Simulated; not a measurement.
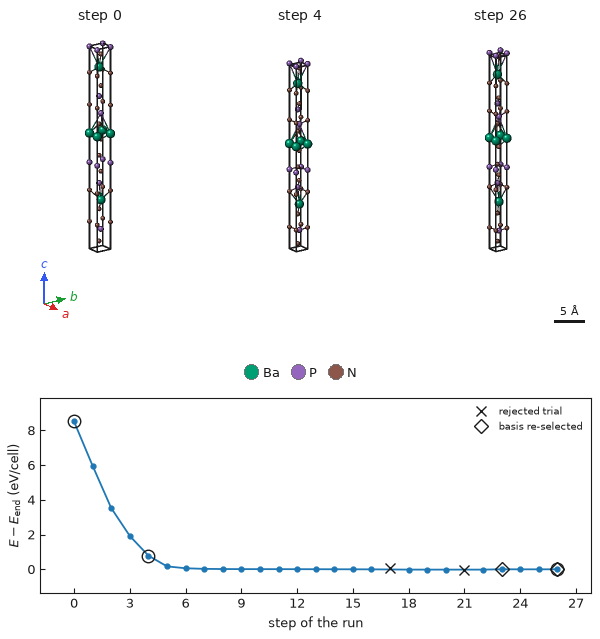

Frames of a relaxation of crystalline BaP$_{2}$N$_{4}$ (built on the GeSb2Te4-160 type type), marked on the history of the run. The picture is a ball-and-stick view of the conventional cell (3 times the calculation's cell), seen slightly off an axis. Lengths and directions refer to the drawn axes.

Level of theory: DFT, PBEsol, plane waves, PAW. (plane-wave cutoff 420 eV; k-point mesh 8 × 8 × 8; occupations fermi dirac; smearing width 0.03 eV; no spin polarisation; cell and atoms relaxed; force threshold 0.01 eV/Å; at most 120 steps)

Question: Describe the path.

Answer: Over 22 accepted moves (26 points after the start) the energy falls by 8.515 eV per cell of the calculation. Largest force component: 3.8 eV/Å at the start, 0.0022 eV/Å at the end. The pressure goes from −18.55 to −0.02 GPa. The line search rejected the trial steps at points 17, 21 of the run, counted from 0. The SCF was repeated twice at an unchanged geometry on a basis and grid sized afresh for the cell, which shifted the energy by 20.3 meV per cell of the calculation at most. The atom that moves furthest relative to the cell is an N atom (0.96 Å along +c). Largest moves by element: N 0.96 Å, P 0.44 Å, Ba 0.06 Å. The volume changes by −34.7 %, with a = b 3.551 → 2.935 Å (−17.3 %), c 34.353 → 32.839 Å (−4.4 %). Among the contacts that change: N–P 2.487 → 1.817 Å, P–P 3.551 → 2.935 Å, Ba–Ba 3.551 → 2.935 Å, N–P 2.499 → 1.894 Å. New near contacts form, among them: N–P (2.49 → 1.82 Å), N–P (2.60 → 2.01 Å). Among the angles between lasting bonds that change: Ba–N–Ba 81.0° → 56.0°, Ba–N–Ba 97.6° → 76.7°. The space group stays R3m (No. 160). The run took 2.8 min on 4 threads of Arm Neoverse V1, on a shared host, peak memory 0.54 GiB. Energy changes below include the shifts from bases selected anew. From step 0 to 4: an N atom moves most (0.67 Å), volume −32.4 %, energy −7.727 eV per cell of the calculation. From step 4 to 26: an N atom moves most (0.34 Å), volume −3.4 %, energy −0.788 eV per cell of the calculation.

```
step  E − E(0), meV/atom  largest force component, eV/Å  pressure, GPa  volume, Å³/atom                      note
   0                0.00                         3.7597         -18.55           17.864                          
   1             -364.36                         2.7189         -17.49           16.262                          
   2             -712.13                         2.1193         -13.31           14.364                          
   3             -942.08                         1.9259          -7.45           13.000                          
   4            -1103.89                         2.1331          -2.08           12.082                          
   5            -1192.45                         1.5182           4.86           11.358                          
   6            -1208.01                         0.9111          -1.39           11.625                          
   7            -1212.93                         0.6438           0.43           11.609                          
   8            -1214.46                         0.1370          -0.30           11.751                          
   9            -1215.02                         0.0978          -0.08           11.714                          
  10            -1215.23                         0.0781          -0.12           11.704                          
  11            -1215.37                         0.0995          -0.17           11.716                          
  12            -1215.57                         0.1351          -0.19           11.724                          
  13            -1215.85                         0.1674          -0.24           11.732                          
  14            -1216.20                         0.1928          -0.28           11.738                          
  15            -1216.58                         0.2065          -0.31           11.744                          
  16            -1216.95                         0.2116          -0.33           11.747                          
  17            -1208.99                         0.6822           1.52           11.763                  rejected
  18            -1219.01                         0.0925           0.10           11.813                          
  19            -1219.16                         0.0198           0.05           11.797                          
  20            -1219.18                         0.0072          -0.01           11.790                          
  21            -1219.17                         0.0691          -0.18           11.780                  rejected
  22            -1219.24                         0.0049           0.00           11.772                          
  23            -1216.33                         0.0061          -0.41           11.772  same geometry, new basis
  24            -1216.85                         0.0179           0.15           11.640                          
  25            -1216.78                         0.0022           0.01           11.669                          
  26            -1216.48                         0.0022          -0.02           11.669  same geometry, new basis
```
